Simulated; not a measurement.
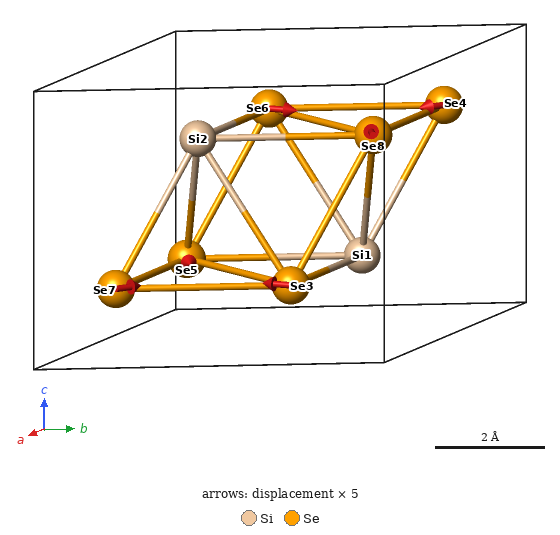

A relaxation of solid SiSe3 (built on the Ni3Sn (D0_19)_194 type) (coarse preliminary run). The starting structure is drawn; red arrows show the displacements (the part carried along by the change of the cell is left out), 5 times their true length.

A ball-and-stick model of the cell of the calculation, seen from a free direction.

Case: Ni3Sn (D0_19) type (P6_3/mmc, No. 194).

The calculation used DFT r2SCAN, scalar-relativistic, plane waves, PAW.

The input:
```yaml
crystal:
  lattice:
    - [6.4807690912, 0.0, 0.0]
    - [-3.2403845456, 5.612510669, 0.0]
    - [0.0, 0.0, 5.2018171285]
  atoms:
    - { symbol: Si, position: [0.3333333333, 0.6666666667, 0.25] }
    - { symbol: Si, position: [0.6666666667, 0.3333333333, 0.75] }
    - { symbol: Se, position: [0.833, 0.666, 0.25] }
    - { symbol: Se, position: [0.167, 0.833, 0.75] }
    - { symbol: Se, position: [0.334, 0.167, 0.25] }
    - { symbol: Se, position: [0.167, 0.334, 0.75] }
    - { symbol: Se, position: [0.833, 0.167, 0.25] }
    - { symbol: Se, position: [0.666, 0.833, 0.75] }
basis:
  ecutwfc: 500
kpoints:
  mp_grid: { grid: [3, 3, 4] }
hamiltonian:
  xc: r2scan
scf:
  occupations: { method: gaussian, width: 0.1 }
  lower_state_search: "off"
output:
  forces: true
  stress: true
  eigenvalues: true
relax:
  adjacent_minimum: "off"
  f_tol: 0.04
  max_steps: 70
  cell: { stress_tol: 0.4 }
```

Launched with:
```bash
dft run input.yaml --threads 1 --pin off --max-ram 2560MiB --backend cpu --events-out ev --progress --plain --runs-dir out
```

Question: Which element moves most?

Answer: Selenium: up to 0.12 Å, against 0.00 Å for silicon.

Question: What did the optimiser do to the structure, and how much energy did it gain?

Answer: The largest moves relative to the cell, 0.12 Å, are those of Se3, Se4, Se5, Se6, Se7 and Se8. Se4 goes along [1 −1 0]. Si stays in place. The drawn cell changes as follows: a = b 6.481 → 5.960 Å (−8.0 %), c 5.202 → 5.240 Å (+0.7 %); the volume changes by −14.8 %. Some distances before and after: Se3–Se5 3.234 → 2.773 Å, Si1–Se3 3.240 → 2.982 Å, Si1–Se4 3.202 → 3.070 Å, Se3–Se5 (another image) 3.247 → 3.187 Å. The space group stays P6_3/mmc (No. 194). Over 6 accepted moves (8 points after the start) the energy falls by 176 meV per atom. Largest force component: 0.65 eV/Å at the start, 0.019 eV/Å at the end. The pressure goes from −8.26 to −0.06 GPa. The line search rejected the trial step at point 5 of the run, counted from 0. The SCF was repeated once at an unchanged geometry on a basis and grid sized afresh for the cell, which shifted the energy by 0.1 meV per atom at most. Cost: 70 s on 1 thread of Intel(R) Xeon(R) 6975P-C (Granite Rapids), on a shared host, peak memory 0.92 GiB.
